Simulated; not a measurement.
**Si/GaP/NiSi2: a contact from a semiconductor to a metal**

Aim: where the metal's Fermi level sits in the semiconductor's gap in Si/GaP/NiSi2, and what the stack passes. The semiconductor is Si diamond(111), undoped, with its far face capped by hydrogen, and the metal is NiSi2 fluorite(111), with GaP zinc blende(111) between them (whole bilayers). After relaxation the nearest pair at the metal is Si–Ga at 2.44 Å, along the normal. The common net has a side of 3.868 Å, which strains the semiconductor by +0.0 %, the layer between by -0.7 % and the metal by +0.7 %, against typed lattice constants near PBE's. The first steps treat the bulk crystals alone.

Main program and level: unnamed code; PBE DFT, plane waves, PAW files, in the first sound run; inputs show where later runs differ.

**1. The structure**

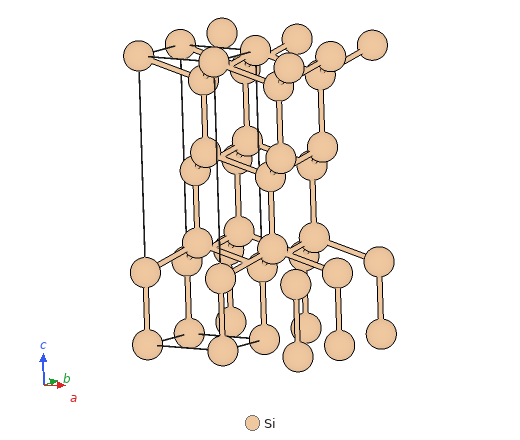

The cell as given, slightly off an axis (silicon light orange). 2×2×1 cells are drawn. Bonds to atoms that aren't drawn are left out. Some periodic images of atoms are drawn too.

**2. The strained electrode, 6 atoms, electrode Si diamond(111)**

The electrode is held to the junction's net and relaxed along the normal; its spacing is used for the ideal lead layers.

input.yaml

```yaml
crystal:
  lattice:
    - [3.868, 0.0, 0.0]
    - [-1.934, 3.3497862618, 0.0]
    - [0.0, 0.0, 9.474102032]
  atoms:
    - { symbol: Si, position: [0.0, 0.0, 0.0] }
    - { symbol: Si, position: [0.0, 0.0, 0.25] }
    - { symbol: Si, position: [0.3333333333, 0.6666666667, 0.3333333333] }
    - { symbol: Si, position: [0.3333333333, 0.6666666667, 0.5833333333] }
    - { symbol: Si, position: [0.6666666667, 0.3333333333, 0.6666666667] }
    - { symbol: Si, position: [0.6666666667, 0.3333333333, 0.9166666667] }
kpoints:
  mp_grid: { grid: [12, 12, 3] }
scf:
  occupations: { method: fermi_dirac, width: 0.1 }
  max_iter: 150
hamiltonian:
  xc: pbe
relax:
  f_tol: 0.01
  max_steps: 40
  cell: { fix: [a, b, angles] }
```

Command:

```
$ dft run input.yaml --threads 8 --pin off --max-ram 24576MiB --backend cpu --events-out ev --progress --plain --runs-dir out
```

Numbers of over 12 decimals in the logs are rounded to 6 here.

The log of the run:

```text
Engine: dft, aarch64-unknown-linux-gnu
Pseudopotentials: kind: paw
Pseudopotential: Si, paw, valence charge 4, recommended cutoff 420 eV (normal), Si.paw
Functional definition: PBE
  parameter kappa = 0.804
  parameter beta = 0.066725
  exchange = pbe_x(kappa = kappa, mu = beta*pi^2/3)
  correlation = pbe_c(beta = beta)
Crystal: 6 atoms, lattice volume = 122.756 Å³
Basis set: ecut = 420 eV, 2431 PW (Γ), exchange–correlation on 54×54×128 points (8 copies of the dense FFT grid, shifted against one another)
Bands: 18, of which v1, the nominal top of the filled ones, is band 12 counted from 1 (11 counted from 0)
Symmetry: 36 space group operations
Space group: R-3m (ITA 166), of the structure as read, at distance tolerance 5.0e-5 Å
k-points: 50 of 432
Non-local potential: Si, projectors of the file, l = 0: 2, l = 1: 2, l = 2: 2
PAW form: soft (Blöchl's): semilocal exchange-correlation on the pseudo side does not see the compensation charge
PAW one-centre angular grid: Si, 110 points (default); XC on 64 Gauss nodes
Initial density: superposition of atomic densities (neutral atoms: chi_scale 0, normalization atom), corrected by the library's trained network
Initial wavefunctions: pseudopotential atomic-orbital guess
Functional: x = pbe(κ = 0.804, μ = 0.219515), c = pbe(β = 0.066725)
SCF iter   1: F=—  HF=-3814.860064 eV  |F-HF|=—  |Δ(HF+E_count)|=         —  Δρ=1.29e-3  dr2=1.36e-3  ethr=1.77e-3  ⟨swp⟩=6.6  Hψ=5602  notcnv=0
preconditioner: auto → Resta (q_TF=auto, 2.079 Å⁻¹)  ε∞=5.4  [insulator: Δε(μ)=0.737 eV  Ē_g=7.830 eV  σ=0.100 eV  W_gap=0.95  n_scr=24 (ndim 8)  ℏωp=16.4 eV  f_vac=0.000  D(μ)=0.04/eV (n_scr^D=0)  ε∞_Penn≈5.4]
SCF iter   2: F=—  HF=-3814.861012 eV  |F-HF|=—  |Δ(HF+E_count)|=   9.48e-4  Δρ=6.96e-4  dr2=4.14e-4  ethr=5.68e-6  ⟨swp⟩=2.3  Hψ=1814  notcnv=0
SCF iter   3: F=—  HF=-3814.861168 eV  |F-HF|=—  |Δ(HF+E_count)|=   1.56e-4  Δρ=8.37e-5  dr2=1.12e-5  ethr=1.73e-6  ⟨swp⟩=2.0  Hψ=1500  notcnv=0
SCF iter   4: F=—  HF=-3814.861179 eV  |F-HF|=—  |Δ(HF+E_count)|=   1.05e-5  Δρ=2.15e-5  dr2=9.43e-7  ethr=4.66e-8  ⟨swp⟩=2.0  Hψ=1500  notcnv=0
iter 5 did not close the SCF: its close was put off for the readings that it lacked (scf_convergence_deferred on its scf_iter line)
SCF iter   5: F=-3814.861179 eV  HF=-3814.861179 eV  |F-HF|=2.62e-8  |Δ(HF+E_count)|=   9.27e-7  Δρ=4.84e-6  dr2=1.59e-8  ethr=3.93e-9  ⟨swp⟩=2.0  Hψ=1496  notcnv=0
SCF iter   6: F=-3814.861179 eV  HF=-3814.861179 eV  |F-HF|=8.64e-11  |Δ(HF+E_count)|=   3.07e-8  Δρ=1.61e-6  dr2=2.12e-9  ethr=6.62e-11  ⟨swp⟩=2.1  Hψ=3021  notcnv=0
SCF 1 converged in 6 iterations: F = -3814.861179 eV  dr2 = 2.12e-9
  greatest PAW one-centre occupation: 0.633 electrons in one spin orbital (limit 2), on the Si atom at site 5 (counted from 0), in its partial waves of l = 0
relax step   1: F+E_penalty+E_count = -3814.86117947 eV  Δ(F+E_penalty+E_count) = +0.000e0 eV  max|allowed force component| = 7.205e-4 eV/Å  Δτ_max = 0.0000 Å  P = +0.003 GPa  Ω = 122.756 Å³  fix = [a, b, alpha, beta, gamma]  reactions: a +0.005, b +0.005 GPa  (6 SCF iters, dr2 threshold 1.00e-7 eV, accepted)
Initial density: handed on by an earlier stage of this run
Initial wavefunctions: pseudopotential atomic-orbital guess (no wavefunctions were taken with the density)
iter 1 solved again at ethr=5.58e-8 eV; its pass at ethr=3.10e-3 eV (dr2=1.34e-5 eV) is discarded
SCF iter   1: F=—  HF=-3814.861178 eV  |F-HF|=—  |Δ(HF+E_count)|=         —  Δρ=1.44e-6  dr2=1.24e-9  ethr=5.58e-8  ⟨swp⟩=3.2  Hψ=8277  notcnv=0
eigensolver tolerance schedule: the retry pair's looser diagonalisation over-reported the residual by 10795.03 of it (diagonalisation noise at 0.24 of the residual, at the tolerance the schedule requests for it); recorded, not acted on — ethr = c·dr2/N_el stays at c = 1.0e-1
preconditioner: auto → Resta (q_TF=auto, 2.079 Å⁻¹)  ε∞=5.4  [insulator: Δε(μ)=0.739 eV  Ē_g=7.831 eV  σ=0.100 eV  W_gap=0.95  n_scr=24 (ndim 8)  ℏωp=16.4 eV  f_vac=0.000  D(μ)=0.04/eV (n_scr^D=0)  ε∞_Penn≈5.4]
SCF iter   2: F=—  HF=-3814.861179 eV  |F-HF|=—  |Δ(HF+E_count)|=   1.73e-6  Δρ=1.12e-6  dr2=1.09e-9  ethr=5.17e-12  ⟨swp⟩=3.2  Hψ=2074  notcnv=0
SCF iter   3: F=—  HF=-3814.861179 eV  |F-HF|=—  |Δ(HF+E_count)|=  1.06e-10  Δρ=4.08e-7  dr2=1.47e-10  ethr=4.54e-12  ⟨swp⟩=2.0  Hψ=1247  notcnv=0
SCF iter   4: F=-3814.861179 eV  HF=-3814.861179 eV  |F-HF|=1.36e-12  |Δ(HF+E_count)|=  3.59e-11  Δρ=1.71e-8  dr2=1.73e-13  ethr=1.00e-12  ⟨swp⟩=4.0  Hψ=2907  notcnv=0
SCF 2 converged in 4 iterations: F = -3814.861179 eV  dr2 = 1.73e-13
relax step   2: F+E_penalty+E_count = -3814.86117947 eV  Δ(F+E_penalty+E_count) = -2.924e-10 eV  max|allowed force component| = 7.204e-4 eV/Å  Δτ_max = 0.0000 Å  P = +0.003 GPa  Ω = 122.756 Å³  fix = [a, b, alpha, beta, gamma]  reactions: a +0.005, b +0.005 GPa  stress off target by 1.20e-3 GPa on what of the cell is left free  SCF on the basis re-selected at this cell (its energy is not comparable with the rows above)  (4 SCF iters)
basis re-selected at this cell: Δ(F+E_penalty+E_count) = -2.924e-10 eV, ΔP = +0.000 GPa vs the last step (what re-selecting the basis moved, of the pressure what is left beyond the Pulay correction that the steps carried, after the strain that the cell walked since its last selection, with what the two solves' SCF thresholds leave and, on support functions, any second-order correction that the steps lacked; it is no  [...]
SCF converged after 4 iterations
Free energy (F): -3814.861179 eV
Harris-Foulkes:  -3814.861179 eV  (|F-HF|=1.36e-12)
Internal energy: -3814.858964 eV  (E = F + TS)
E sigma→0 (E₀):  -3814.860071 eV
Entropy (-TS):   -0.002216 eV (-0.369 meV/atom)
Fermi energy:    6.322458 eV
--- Per-component energies (eV) ---
  E_band       = 24.043848
  E_kinetic    = 240.400167
  E_local      = -168.417913  (includes V_loc(G=0)·N_el)
  E_nonlocal   = 155.251767
  E_hartree    = 45.515315
  E_xc         = -330.364243
  E_vxc        = -279.456073  (∫ρ·V_xc dr)
  E_paw        = -3076.584018  (= ΣΔE_a)
  E_vpaw       = -14.764767  (= ΣTr[D̂ρ^β])
  E_aug_tail   = 0.000038  (compensation charges beyond the density's cutoff)
  E_ewald      = -680.660077
  E_smearing   = -0.002216  (= −TS)
  E_closure    = 0.000000  (closes the sum)
  Σ components = -3814.861179   (vs F -3814.861179, Δ=0.00e0)
--- Forces (eV/Å), atoms counted from 1 ---
  atom   1  Si    -0.00000000     0.00000000    -0.00072036
  atom   2  Si     0.00000000    -0.00000000     0.00072036
  atom   3  Si     0.00000000     0.00000000    -0.00072036
  atom   4  Si     0.00000000    -0.00000000     0.00072036
  atom   5  Si    -0.00000000     0.00000000    -0.00072036
  atom   6  Si    -0.00000000    -0.00000000     0.00072036
  max |Σ_I F_I| component: 3.70e-17 eV/Å
--- Stress (GPa, compression-positive) ---
        0.004993      -0.000000       0.000000
        0.000000       0.004993       0.000000
        0.000000      -0.000000      -0.001198
  P = ⅓ Tr σ = 0.0029 GPa (0.029 kbar)
--- Relaxed structure (1 steps of the walk, 1 accepted, 1 SCFs on fresh bases) ---
  F+E_penalty+E_count = -3814.86117947 eV   max|allowed force component| = 7.204e-4 eV/Å   (the final SCF, on the basis selected at the relaxed cell)
  cell:  # Å, volume = 122.7557 Å³
    - [3.868000, 0.0, 0.0]
    - [-1.934000, 3.349786, 0.0]
    - [0.0, 0.0, 9.474102032]
  atoms:
    - { symbol: Si, position: [0.0, 0.0, 0.0] }
    - { symbol: Si, position: [0.0, 0.0, 0.250000] }
    - { symbol: Si, position: [0.333333, 0.666667, 0.333333] }
    - { symbol: Si, position: [0.333333, 0.666667, 0.583333] }
    - { symbol: Si, position: [0.666667, 0.333333, 0.666667] }
    - { symbol: Si, position: [0.666667, 0.333333, 0.916667] }
```

The job ended after 1.7 s (8 threads of Arm Neoverse V2, shared host; peak memory 0.51 GiB).

Little changed from the start: no atom moved by 0.005 Å and no cell edge by 0.1 %.

This step gave:

| Item | Value |
| --- | --- |
| free energy | -3814.8612 eV |
| Fermi energy | 6.322 eV |
| pressure | 0.002930 GPa |

**3. The strained electrode, 9 atoms, electrode NiSi2 fluorite(111)**

System of this step: Si2Ni (NiSi2). The structure is trigonal, space group R-3m (No. 166). Conventional cell: a = 3.868 Å, b = 3.868 Å, c = 9.356 Å, α = 90.00°, β = 90.00°, γ = 120.00°. Si has 4 Ni at 2.34 to 2.37 Å nearest. Ni has 8 Si at 2.34 to 2.37 Å nearest. Farther neighbours are not listed.

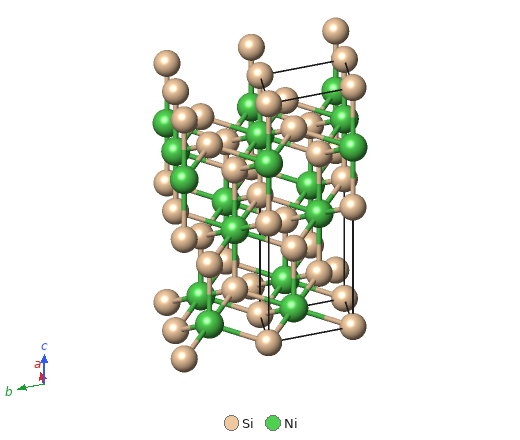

The cell of this step (silicon light orange, nickel green). Bonds to atoms that aren't drawn are left out. 2×2×1 cells are drawn. Some periodic images of atoms are drawn too.

The electrode is held to the junction's net and relaxed along the normal; its spacing is used for the ideal lead layers.

input.yaml, the sections that differ from step 2:

```yaml
crystal:
  lattice:
    - [3.868, 0.0, 0.0]
    - [-1.934, 3.3497862618, 0.0]
    - [0.0, 0.0, 9.3563225771]
  atoms:
    - { symbol: Si, position: [0.0, 0.0, 0.0] }
    - { symbol: Ni, position: [0.3333333333, 0.6666666667, 0.0833333333] }
    - { symbol: Si, position: [0.6666666667, 0.3333333333, 0.1666666667] }
    - { symbol: Si, position: [0.3333333333, 0.6666666667, 0.3333333333] }
    - { symbol: Ni, position: [0.6666666667, 0.3333333333, 0.4166666667] }
    - { symbol: Si, position: [0.0, 0.0, 0.5] }
    - { symbol: Si, position: [0.6666666667, 0.3333333333, 0.6666666667] }
    - { symbol: Ni, position: [0.0, 0.0, 0.75] }
    - { symbol: Si, position: [0.3333333333, 0.6666666667, 0.8333333333] }
# kpoints, scf, hamiltonian, relax: as in step 2
```

The log of the run:

```text
[...]
Crystal: 9 atoms, lattice volume = 121.230 Å³
Basis set: ecut = 420 eV, 2359 PW (Γ), exchange–correlation on 54×54×128 points (8 copies of the dense FFT grid, shifted against one another)
Bands: 48, of which v1, the nominal top of the filled ones, is band 39 counted from 1 (38 counted from 0)
Symmetry: 36 space group operations
[...]
k-points: 50 of 432
[...]
SCF iter   1: F=—  HF=-21337.238362 eV  |F-HF|=—  |Δ(HF+E_count)|=         —  Δρ=1.01e-2  dr2=8.93e-2  ethr=1.77e-3  ⟨swp⟩=7.8  Hψ=10264  notcnv=0  defer=3
[...]
SCF iter   8: F=-21337.228386 eV  HF=-21337.228386 eV  |F-HF|=3.54e-9  |Δ(HF+E_count)|=   1.45e-7  Δρ=2.66e-6  dr2=1.30e-8  ethr=1.28e-10  ⟨swp⟩=4.1  Hψ=8472  notcnv=0
SCF 1 converged in 8 iterations: F = -21337.228386 eV  dr2 = 1.30e-8
[...]
relax step   1: F+E_penalty+E_count = -21337.22838603 eV  Δ(F+E_penalty+E_count) = +0.000e0 eV  max|allowed force component| = 6.706e-2 eV/Å  Δτ_max = 0.0000 Å  P = -0.190 GPa  Ω = 121.230 Å³  fix = [a, b, alpha, beta, gamma]  reactions: a -1.567, b -1.567 GPa  (8 SCF iters, dr2 threshold 1.00e-7 eV, accepted)
Crystal: 9 atoms, lattice volume = 121.790 Å³
Basis set: ecut = 420 eV, 2407 PW (Γ), exchange–correlation on 54×54×128 points (8 copies of the dense FFT grid, shifted against one another)
[...]
SCF iter   6: F=-21337.234503 eV  HF=-21337.234503 eV  |F-HF|=1.60e-8  |Δ(HF+E_count)|=   2.04e-7  Δρ=5.39e-6  dr2=3.40e-8  ethr=4.28e-10  ⟨swp⟩=2.8  Hψ=8382  notcnv=0
SCF 2 converged in 6 iterations: F = -21337.234503 eV  dr2 = 3.40e-8
relax step   2: F+E_penalty+E_count = -21337.23450292 eV  Δ(F+E_penalty+E_count) = -6.117e-3 eV  max|allowed force component| = 4.024e-2 eV/Å  Δτ_max = 0.0013 Å  P = -0.858 GPa  Ω = 121.790 Å³  energy of the carried Pulay correction = -1.481e-4 eV  fix = [a, b, alpha, beta, gamma]  reactions: a -1.921, b -1.921 GPa  (6 SCF iters, dr2 threshold 9.00e-7 eV, accepted)
Crystal: 9 atoms, lattice volume = 122.304 Å³
Basis set: ecut = 420 eV, 2419 PW (Γ), exchange–correlation on 54×54×128 points (8 copies of the dense FFT grid, shifted against one another)
[...]
SCF iter   6: F=-21337.236440 eV  HF=-21337.236440 eV  |F-HF|=1.41e-8  |Δ(HF+E_count)|=   1.91e-7  Δρ=4.84e-6  dr2=2.74e-8  ethr=3.80e-10  ⟨swp⟩=2.7  Hψ=8418  notcnv=0
SCF 3 converged in 6 iterations: F = -21337.236440 eV  dr2 = 2.74e-8
relax step   3: F+E_penalty+E_count = -21337.23644019 eV  Δ(F+E_penalty+E_count) = -1.937e-3 eV  max|allowed force component| = 8.194e-3 eV/Å  Δτ_max = 0.0003 Å  P = -1.452 GPa  Ω = 122.304 Å³  energy of the carried Pulay correction = -2.834e-4 eV  fix = [a, b, alpha, beta, gamma]  reactions: a -2.205, b -2.205 GPa  (6 SCF iters, dr2 threshold 9.00e-7 eV, accepted)
[...]
relax step   4: F+E_penalty+E_count = -21337.23645562 eV  Δ(F+E_penalty+E_count) = -1.543e-5 eV  max|allowed force component| = 2.820e-3 eV/Å  Δτ_max = 0.0005 Å  P = -1.463 GPa  Ω = 122.312 Å³  energy of the carried Pulay correction = -2.855e-4 eV  fix = [a, b, alpha, beta, gamma]  reactions: a -2.195, b -2.195 GPa  (6 SCF iters, dr2 threshold 6.78e-9 eV, accepted)
[...]
SCF iter   6: F=-21337.236763 eV  HF=-21337.236763 eV  |F-HF|=1.09e-11  |Δ(HF+E_count)|=    0.00e0  Δρ=1.08e-7  dr2=1.12e-11  ethr=1.00e-12  ⟨swp⟩=3.1  Hψ=8879  notcnv=0
SCF 5 converged in 6 iterations: F = -21337.236763 eV  dr2 = 1.12e-11
relax step   5: F+E_penalty+E_count = -21337.23676253 eV  Δ(F+E_penalty+E_count) = -3.069e-4 eV  max|allowed force component| = 2.761e-3 eV/Å  Δτ_max = 0.0000 Å  P = -1.461 GPa  Ω = 122.312 Å³  fix = [a, b, alpha, beta, gamma]  reactions: a -2.195, b -2.195 GPa  stress off target by 6.86e-3 GPa on what of the cell is left free  SCF on the basis re-selected at this cell (its energy is not comparable with the rows above)  (6 SCF iters)
[...]
SCF converged after 6 iterations
Free energy (F): -21337.236763 eV
[...]
Internal energy: -21337.144225 eV  (E = F + TS)
E sigma→0 (E₀):  -21337.190494 eV
Entropy (-TS):   -0.092538 eV (-10.282 meV/atom)
Fermi energy:    12.679644 eV
[...]
--- Forces (eV/Å), atoms counted from 1 ---
  atom   1  Si    -0.00000000     0.00000000     0.00276073
  atom   2  Ni     0.00000000     0.00000000     0.00000000
  atom   3  Si    -0.00000000    -0.00000000    -0.00276073
  atom   4  Si    -0.00000000     0.00000000     0.00276073
  atom   5  Ni    -0.00000000    -0.00000000     0.00000000
  atom   6  Si     0.00000000    -0.00000000    -0.00276073
  atom   7  Si    -0.00000000     0.00000000     0.00276073
  atom   8  Ni    -0.00000000    -0.00000000     0.00000000
  atom   9  Si    -0.00000000    -0.00000000    -0.00276073
  max |Σ_I F_I| component: 6.17e-17 eV/Å
--- Stress (GPa, compression-positive) ---
       -2.195251      -0.000000      -0.000000
       -0.000000      -2.195251       0.000000
       -0.000000       0.000000       0.006858
  P = ⅓ Tr σ = -1.4612 GPa (-14.612 kbar)
--- Relaxed structure (4 steps of the walk, 4 accepted, 1 SCFs on fresh bases) ---
[...]
cell:  # Å, volume = 122.3124 Å³
    - [3.868000, 0, 0]
    - [-1.934000, 3.349786, 0]
    - [0, 0, 9.439892]
  atoms:
    - { symbol: Si, position: [0, 0, -0.000118574] }
    - { symbol: Ni, position: [0.333333, 0.666667, 0.083333] }
    - { symbol: Si, position: [0.666667, 0.333333, 0.166785] }
    - { symbol: Si, position: [0.333333, 0.666667, 0.333215] }
    - { symbol: Ni, position: [0.666667, 0.333333, 0.416667] }
    - { symbol: Si, position: [0, 0, 0.500119] }
    - { symbol: Si, position: [0.666667, 0.333333, 0.666548] }
    - { symbol: Ni, position: [0, 0, 0.750000] }
    - { symbol: Si, position: [0.333333, 0.666667, 0.833452] }
```

Run time: 11 s. Hardware: 8 threads; peak memory 0.74 GiB; 81 s of CPU time.

This run has no spin polarisation, although Ni can carry a moment.

The steps of the relaxation:

```
step  energy less that of the first step (eV)  largest force component (eV/Å)  pressure (GPa)  volume (Å³)
   1                                   0.0000                          0.0671           -0.19       121.23
   2                                  -0.0061                          0.0402           -0.86       121.79
   3                                  -0.0081                          0.0082           -1.45       122.30
   4                                  -0.0081                          0.0028           -1.46       122.31
  5*                                  -0.0084                          0.0028           -1.46       122.31
```

Relaxation steps marked * repeat the geometry before them on a plane-wave basis chosen anew for their cell, so energy and pressure can jump there.

Forces are held to the 36 operations that the run works with; a distortion that breaks them can't arise in this run.

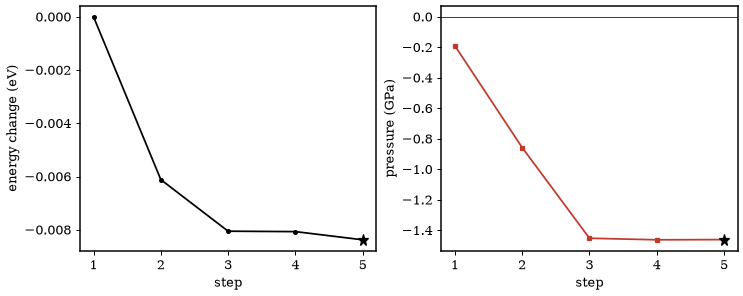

Energy and pressure along the relaxation. Stars mark steps on a basis chosen anew.

```
conventional cell, symmetrised  before  after  change
                         a (Å)   3.868  3.868  -0.0 %
                         b (Å)   3.868  3.868  -0.0 %
                         c (Å)   9.356  9.440  +0.9 %
              volume (Å³/atom)   13.47  13.59  +0.9 %
```

This step gave:

```yaml
free_energy: -21337.2368 eV
fermi_energy: 12.68 eV
pressure: -1.461 GPa
```

The relaxation ends with a largest force component of 0.0028 eV/Å.

(Continued in part 2 of 5.)

[Logs are printed without paths, hosts, clocks, repeated set-up lines and the standing remarks that a program may print on its own settings, such as how far it seeks lower states.]

[Hosts, paths, dates, database ids (printed as entryN), source tags and the programs' standing remarks are cut or masked in the printed files.]
